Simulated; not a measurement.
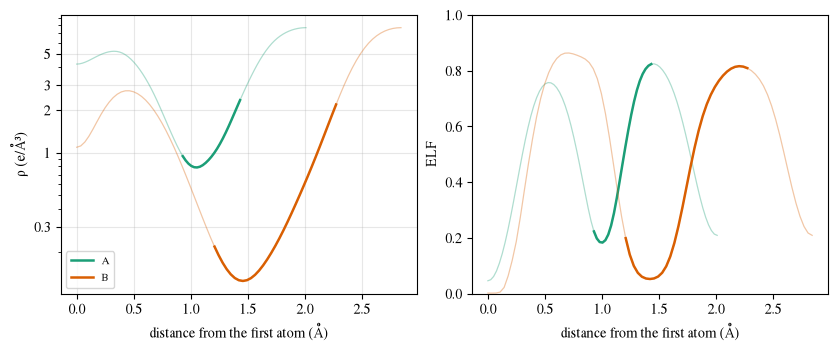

Figure. SrNbO₃. Valence electron density and electron localisation function along straight lines between neighbouring atoms. Thin, pale parts lie inside the atomic spheres.

Space group Pm-3m; a generated structure, not necessarily the stable one; computed without spin polarisation.

The calculation used an electronic-structure code, DFT PBEsol, scalar-relativistic, plane waves, PAW.

In a PAW calculation such maps are meaningful between the atoms, not at the nuclei.

Input

```
crystal:
  lattice:
    - [4.0180816442, 0.0, 0.0]
    - [0.0, 4.0180816442, 0.0]
    - [0.0, 0.0, 4.0180816442]
  atoms:
    - { symbol: Sr, position: [0.5, 0.5, 0.5] }
    - { symbol: Nb, position: [0.0, 0.0, 0.0] }
    - { symbol: O, position: [0.5, 0.0, 0.0] }
    - { symbol: O, position: [0.0, 0.5, 0.0] }
    - { symbol: O, position: [0.0, 0.0, 0.5] }
basis:
  ecutwfc: 420
kpoints:
  mp_grid: { grid: [10, 10, 10] }
  band_path:
    path: [[0.0, 0.0, 0.0], [0.0, 0.5, 0.0], [0.5, 0.5, 0.0], [0.5, 0.5, 0.5]]
    npoints: 1
hamiltonian:
  xc: pbesol
scf:
  occupations: { method: gaussian, width: 0.1 }
  n_extra_bands: 5
output:
  forces: true
  stress: true
  eigenvalues: true
  write_density: true
  write_potential: true
  elf: true
  volumetric_format: npy
```

Command:

```sh
dft run input.yaml --threads 2 --pin off --max-ram 5120MiB --backend cpu --events-out ev --progress --plain --runs-dir out
```

Below, planes, directions and counts refer to the conventional cell (a = 4.02 Å, b = 4.02 Å, c = 4.02 Å, α = 90.00°, β = 90.00°, γ = 90.00°).

### Which curve belongs to which contact (Nb–O and Sr–O)? The first atom named is at distance zero.

Curve A: Nb–O (2.01 Å): ρ is about 0.81 e/Å³ halfway; the ELF peaks at about 0.80 in the valence shell of O, 0.6 Å from its nucleus, and drops to about 0.20 between the two atoms (no localised pair shows between them). Curve B: Sr–O (2.84 Å): ρ is about 0.13 e/Å³ halfway; the ELF is about 0.05 at the midpoint; no localised pair shows between them.

Cost: the run behind this (5 atoms in its input) took 5.2 s (wall time) on 2 threads of Intel Xeon at 2.7 GHz, with a peak memory of 0.41 GiB. The host was shared, so the time is rough. The program was a development build.
